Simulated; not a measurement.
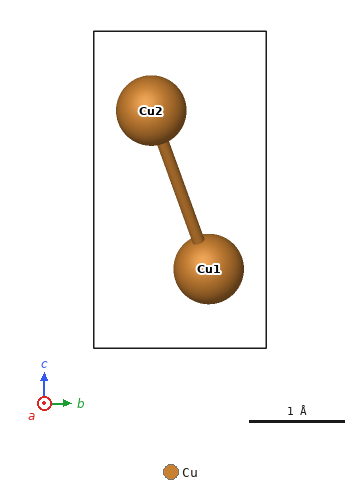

The structure (ball-and-stick view of the cell of the calculation, along the a axis; atoms are numbered from 1 in the order of the input). Near neighbours in the crystal (not all of them lie inside the picture): Cu has 12 Cu at 2.06 to 2.09 Å.

Single-point calculation, with input and output: Cu

Cu (P6₃/mmc, 2 atoms in the cell), computed with DFT, PBE, plane waves, PAW, no spin polarisation.

The structure is a generated one, with these elements put on the sites of a known structure type; it need not be a known phase. Some settings of this run were made unusual or wrong on purpose. Figures and captions count atoms from 1; the log counts them from 0 in places.

### What the program printed
```
Warning: the atoms were moved onto the symmetric positions of the space group found under crystal.symmetry.tolerance 3.0e-4 (fractional; no operation is sought that the atoms, as they stand in a round, miss by more than twice it, and no atom is moved by as much as it), and the run uses the moved positions. Before a round's move an operation carried an atom to 1.05e-5 Å from where it should land, the largest such distance. Atom 0 (counting from 0) moved farthest, by 1.21e-5 Å; the longest move in fractions of the cell, of whichever atom, is 0.02 of the tolerance, in 1 round. To run the atoms as typed, lower crystal.symmetry.tolerance until the operations that they miss are no longer found, or set crystal.symmetry.detect: false (a key that needs symmetry detection or time reversal refuses this as the deck is read). The positions used, in the order of the run's atom list: position: [0.3333333333333333, 0.6666666666666666, 0.25]; position: [0.6666666666666667, 0.3333333333333333, 0.75]; The lattice was moved too: crystal.lattice misses the space group found at crystal.symmetry.tolerance 3.0e-4 in a digit that the deck types, which is why this is a warning: making the lattice exact moves one of its numbers by a whole unit of that number's last typed decimal, or more. The operation that it misses by the most changes a squared length by the fraction 2.90e-6. The run uses the lattice that is a stretch of the typed one, with no rotation, onto the one that keeps every operation to a double's rounding (on a very oblique basis the stretch itself rounds by more); the deck's lattice vector that moved farthest moved by 1.63e-6 Å. To run the lattice as typed, set crystal.symmetry.tolerance under 4.41e-7, the least fraction by which an operation that the lattice misses changes a squared length (the same key also sets how far an atom may lie from its image, so lowering it can lose operations that the atoms keep only within it), or set crystal.symmetry.detect: false, as for the atoms. crystal.lattice made exact, in Å and degrees: [[2.093500018208321, 2.3094010769696792e-7, 0.0], [-1.0467502091041605, 1.813024083121537, 0.0], [0.0, 0.0, 3.3357144]]. Pasted over the deck's crystal.lattice, beside positions in fractional coordinates, it runs the same cell (given as lengths and angles, that cell in the form's own orientation, a rigid turn of the misfit's size from the one run here, for which a checkpoint.post_process_only pass over this run's state can be refused: where this run relaxes nothing, give such a pass this deck's own crystal.lattice, as typed; behind a relaxation, as crystal.lattice, the state's own cell, identity.cell in its checkpoint.json), and a matrix so pasted ends this notice, except on a very skew basis of the lattice, where the rounding of the pasted numbers themselves can read as a misfit: the cell is then moved again, and that move is told again. The lattice as run is in this notice's lattice.as_run_ang field (Run.prep()["deck_notices"] in Python, the deck_notice line of an events file, deck_notices of dft run --dry-run=json, or deck_notices in record.json in the deck's checkpoint.write directory).
Engine: dft, x86_64-unknown-linux-gnu
Pseudopotentials: kind: paw
Pseudopotential: Cu, paw, valence charge 19, recommended cutoff 420 eV (normal), Cu.paw
Functional definition: PBE
  parameter kappa = 0.804
  parameter beta = 0.06672455060314922
  exchange = pbe_x(kappa = kappa, mu = beta*pi^2/3)
  correlation = pbe_c(beta = beta)
Crystal: 2 atoms, lattice volume = 12.661 Å³
Basis set: ecut = 420 eV, 251 PW (Γ), exchange–correlation on 30×30×48 points (8 copies of the dense FFT grid, shifted against one another)
Bands: 23, of which v1, the nominal top of the filled ones, is band 19 counted from 1 (18 counted from 0)
Symmetry: 24 space group operations
Space group: P63/mmc (ITA 194), of the structure as read, at distance tolerance 7.0e-4 Å
k-points: 30 of 256
Non-local potential: Cu, projectors of the file, l = 0: 3, l = 1: 2, l = 2: 3, l = 3: 1
PAW form: soft (Blöchl's): semilocal exchange-correlation on the pseudo side does not see the compensation charge
PAW one-centre angular grid: Cu, 590 points (default); XC on 64 Gauss nodes
Initial density: superposition of atomic densities (neutral atoms: chi_scale 0, normalization atom), corrected by the library's trained network
Initial wavefunctions: pseudopotential atomic-orbital guess
Functional: x = pbe(κ = 0.804, μ = 0.2195149727645171), c = pbe(β = 0.06672455060314922)
SCF iter   1: F=—  HF=-13242.136776 eV  |F-HF|=—  |Δ(HF+E_count)|=         —  Δρ=2.26e-2  dr2=2.90e-2  ethr=1.77e-3  ⟨swp⟩=5.5  Hψ=2807  notcnv=0
preconditioner: auto → none  [insulator: Δε(μ)=0.270 eV  Ē_g=18.141 eV  σ=0.100 eV  W_gap=0.57  n_scr=2 (ndim 8)  ℏωp=48.9 eV  f_vac=0.000  D(μ)=0.46/eV (n_scr^D=2)  ε∞_Penn≈8.3]
SCF iter   2: F=—  HF=-13242.133163 eV  |F-HF|=—  |Δ(HF+E_count)|=   3.61e-3  Δρ=3.76e-3  dr2=7.38e-4  ethr=7.63e-5  ⟨swp⟩=2.0  Hψ=1375  notcnv=0  defer=2
SCF iter   3: F=—  HF=-13242.134459 eV  |F-HF|=—  |Δ(HF+E_count)|=   1.30e-3  Δρ=2.47e-3  dr2=3.15e-4  ethr=1.94e-6  ⟨swp⟩=2.6  Hψ=1315  notcnv=0  defer=2
SCF iter   4: F=—  HF=-13242.135441 eV  |F-HF|=—  |Δ(HF+E_count)|=   9.82e-4  Δρ=2.51e-4  dr2=2.96e-6  ethr=8.29e-7  ⟨swp⟩=2.1  Hψ=1071  notcnv=0  defer=2
SCF iter   5: F=—  HF=-13242.135451 eV  |F-HF|=—  |Δ(HF+E_count)|=   9.32e-6  Δρ=2.60e-5  dr2=2.83e-8  ethr=7.78e-9  ⟨swp⟩=3.1  Hψ=1466  notcnv=0  defer=2
SCF iter   6: F=-13242.135451 eV  HF=-13242.135451 eV  |F-HF|=7.06e-10  |Δ(HF+E_count)|=   1.07e-7  Δρ=2.56e-6  dr2=2.41e-10  ethr=7.46e-11  ⟨swp⟩=8.2  Hψ=3816  notcnv=0
SCF 1 converged in 6 iterations: F = -13242.135451 eV  dr2 = 2.41e-10
  greatest PAW one-centre occupation: 1.000 electrons in one spin orbital (limit 2), on the Cu atom at site 1 (counted from 0), in its partial waves of l = 0
```

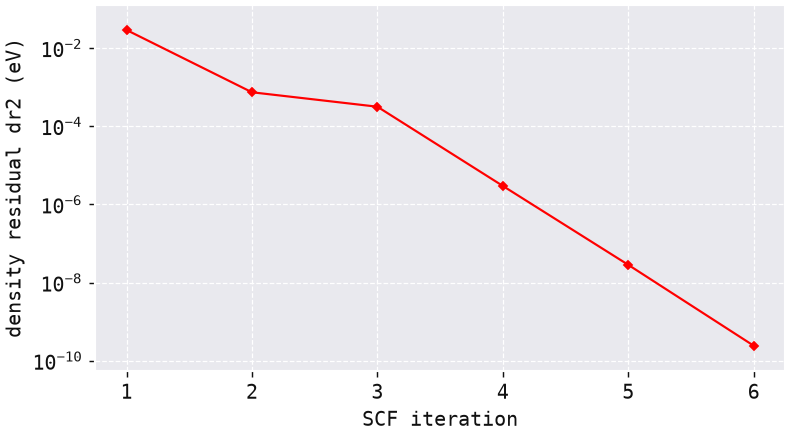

Convergence of the self-consistent field: density residual dr2 against the SCF iteration. The residual falls at every step.

```
SCF converged after 6 iterations
Free energy (F): -13242.135451 eV
Harris-Foulkes:  -13242.135451 eV  (|F-HF|=7.06e-10)
Internal energy: -13242.118610 eV  (E = F + TS)
E sigma→0 (E₀):  -13242.127030 eV
Entropy (-TS):   -0.016841 eV (-8.420 meV/atom)
Fermi energy:    35.760656 eV
--- Per-component energies (eV) ---
  E_band       = -106.082343
  E_kinetic    = 628.257801
  E_local      = -5685.478038  (includes V_loc(G=0)·N_el)
  E_nonlocal   = 794.980499
  E_hartree    = 2654.016643
  E_xc         = -192.266145
  E_vxc        = -249.045851  (∫ρ·V_xc dr)
  E_paw        = -3326.495814  (= ΣΔE_a)
  E_vpaw       = -902.829244  (= ΣTr[D̂ρ^β])
  E_aug_tail   = 0.000634  (compensation charges beyond the density's cutoff)
  E_ewald      = -8115.134190
  E_smearing   = -0.016841  (= −TS)
  E_closure    = -0.000000  (closes the sum)
  Σ components = -13242.135451   (vs F -13242.135451, Δ=0.00e0)
--- Forces (eV/Å), atoms counted from 1 ---
  atom   1  Cu     0.00000000    -0.00000000     0.00000000
  atom   2  Cu    -0.00000000     0.00000000     0.00000000
  max |Σ_I F_I| component: 2.31e-18 eV/Å
--- Stress (GPa, compression-positive) ---
      422.344285      -0.000000       0.000000
       -0.000000     422.344285       0.000000
        0.000000       0.000000     446.391587
  P = ⅓ Tr σ = 430.3601 GPa (4303.601 kbar)
--- Band table (eV; the first three rows and the last of 30) ---
  k-point 0: bands = ["-79.5322", "-79.2812", "-37.4024", "-36.4805", "-36.4805", "-36.3283", "-36.3283", "-36.3253", "20.2303", "25.1320", "29.5013", "29.5013", "29.5981", "30.1373", "30.1373", "30.6594", "30.6594", "32.7566", "32.7566", "32.7801", "44.2552", "60.9316", "65.8352"]
  k-point 1: bands = ["-79.4955", "-79.3180", "-37.2484", "-36.4869", "-36.4583", "-36.4583", "-36.3506", "-36.3506", "21.1547", "25.0112", "29.2850", "29.2850", "29.2930", "29.8229", "29.8229", "30.5539", "31.2958", "31.2958", "32.6975", "32.6975", "48.0091", "60.2198", "63.5707"]
  k-point 2: bands = ["-79.4069", "-79.4069", "-36.8715", "-36.8715", "-36.4045", "-36.4045", "-36.4045", "-36.4045", "23.4570", "23.4570", "28.9303", "28.9303", "29.3555", "29.3555", "29.3555", "29.3555", "32.2181", "32.2181", "32.2181", "32.2181", "54.9951", "54.9951", "62.2142"]
  k-point 29: bands = ["-79.2555", "-79.2555", "-37.1811", "-37.1811", "-36.8520", "-36.8520", "-36.5018", "-36.5018", "26.5675", "26.5675", "27.8184", "27.8184", "28.8829", "28.8829", "30.9258", "30.9258", "32.8695", "32.8695", "40.2225", "40.2225", "44.8308", "44.8308", "49.4511"]
```

The run was set up as follows.

### Input file
```yaml
crystal:
  lattice:
    - [2.0934984, 0.0, 0.0]
    - [-1.0467496, 1.8130256, 0.0]
    - [0.0, 0.0, 3.3357144]
  atoms:
    - { symbol: Cu, position: [0.33333, 0.66667, 0.25] }
    - { symbol: Cu, position: [0.66666, 0.33333, 0.75] }
  symmetry: { tolerance: 0.0003 }
kpoints:
  mp_grid: { grid: [8, 8, 4], shift: [0, 0, 0] }
magnetization:
  spin_polarized: false
scf:
  occupations: { method: fermi_dirac }
  max_iter: 50
hamiltonian:
  pseudopotentials: { kind: paw }
  xc: pbe
basis:
  ecutwfc: 420
output:
  forces: true
  stress: true
  eigenvalues: true
```

Launched with:
```bash
dft run input.yaml --threads 1 --pin off --max-ram 2560MiB --backend cpu --events-out ev --progress --plain --runs-dir out
```

### Outcome

| quantity | value |
| --- | --- |
| outcome | converged |
| space group (tolerance 0.01 Å) | P6₃/mmc (194) |
| electrons treated | 38 |
| free energy | −13242.1355 eV |
| Fermi energy | 35.761 eV |
| pressure | 430.36 GPa |
| largest force (length of the vector) | under 0.001 eV/Å |
| hardware | 1 thread of an x86-64 CPU, shared host |
| peak memory | 0.28 GiB |

### What went wrong

A setting was made wrong on purpose: a lattice far too small (`crystal.lattice`). The atoms are squeezed together and the pressure is enormous. The program still converged; that alone doesn't make its numbers results for the intended system. Warnings of the run: the structure was made exactly symmetric.

Timing: the run behind this (2 atoms in its input) took 0.48 s of wall time on one thread (processor not recorded). The program was a development build.
